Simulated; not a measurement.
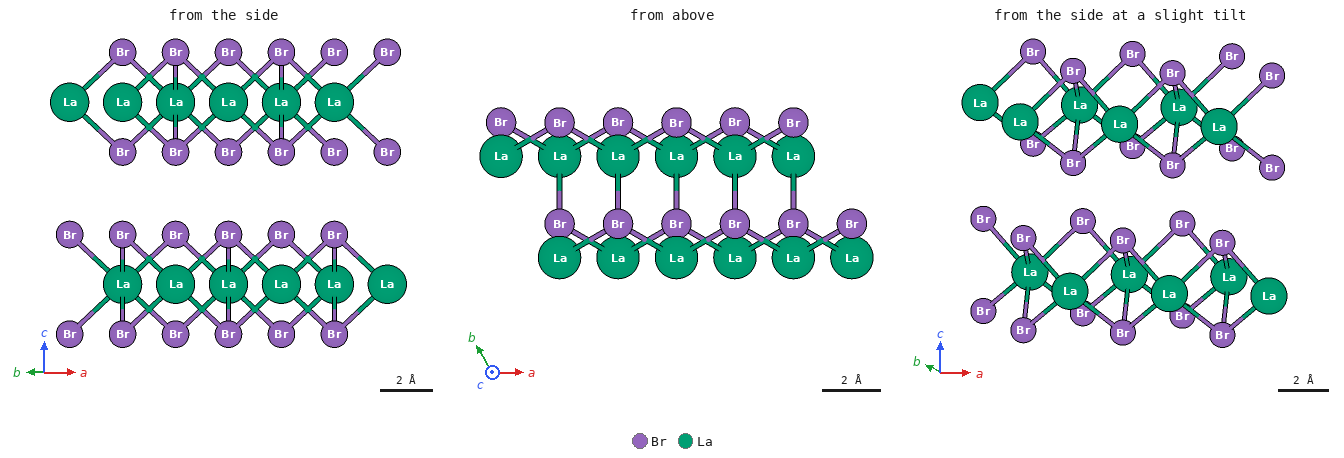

A ball-and-stick picture of a periodic slab, seen from the side, from above and from the side at a slight tilt. The surface normal points up in side views; the vacuum is left out. 3×2 cells are drawn in the plane, with atoms at the edges repeated.

The cell holds 2 La, 4 Br.

What is exposed at the top and at the bottom?

The top face ends in Br, the bottom face in Br. The two faces are alike.

Read the thickness off the scale bar.

About 11 Å from the lowest to the highest atom.

What layers make up the slab, from top to bottom?

Six planes: Br / La / Br / Br / La / Br.

The cell started as a structure type filled with these elements by a generator (whether the compound takes this form wasn't checked). The atoms were relaxed in a fixed cell with DFT PBE+D3(BJ), scalar-relativistic, plane waves, PAW.

Timing: the PBE+D3(BJ) relaxation behind this (6 atoms in its input) needed 2.7 min of wall time on 4 threads of Intel Xeon at 2.7 GHz, with a peak memory of 1.5 GiB. The host was shared, and the program was a development build.
